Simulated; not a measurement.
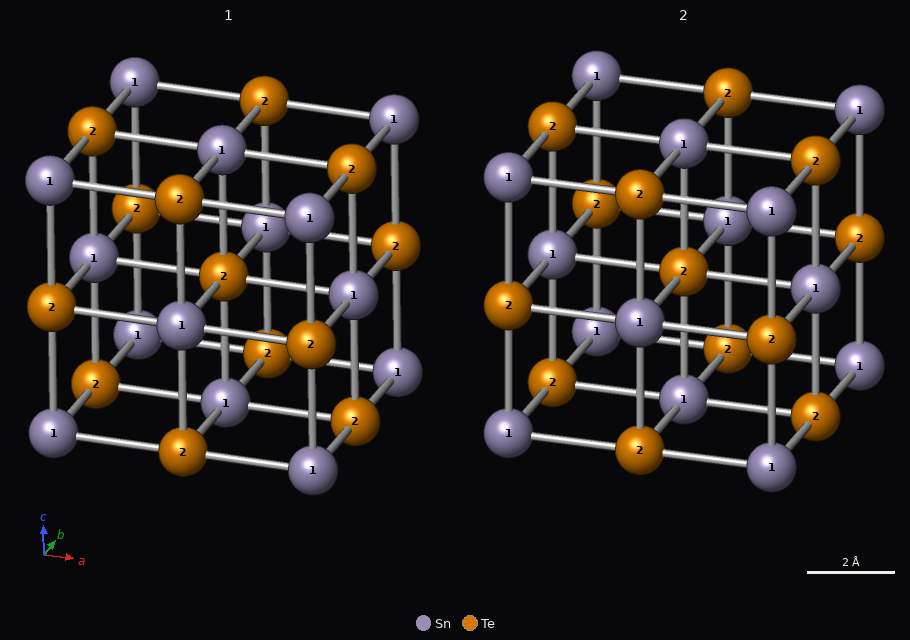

Two geometries of a crystal of SnTe (built on the rocksalt type) at its r2SCAN-relaxed geometry: one is the relaxed structure, the other was perturbed away from it. A ball-and-stick model of the conventional cell (4 times the calculation's cell), seen from a free direction. Lengths and directions refer to the drawn axes.

Method: DFT, r2SCAN, plane waves, PAW. Set-up: plane-wave cutoff 500 eV; k-point mesh 8 × 8 × 8; occupations fermi dirac; smearing width 0.02 eV; no spin polarisation.

**Which one is perturbed?**

Structure 1 is the perturbed one. The cell is strained by −3.0 % along [1 1 1] and none across it (volume −3.0 %). The atoms were relaxed with r2SCAN under that strain, and this is a single point on that geometry. The energy rises by 5.4 meV per atom. The pressure goes from −0.1 to 1.3 GPa. The principal stresses (compression positive) are 1.9 GPa along [1 1 1] and 1.0 GPa across it. All forces vanish by symmetry. Among the bonded contacts that change: Sn–Te 3.189 → 3.158 Å. The space group (tolerance 0.01 Å) goes from Fm-3m (No. 225) to R-3m (No. 166).

Two timed runs behind this (r2SCAN single point; inputs of 2 atoms) took 15 s of wall time each, on 2 threads (processor not recorded). The program was a development build.
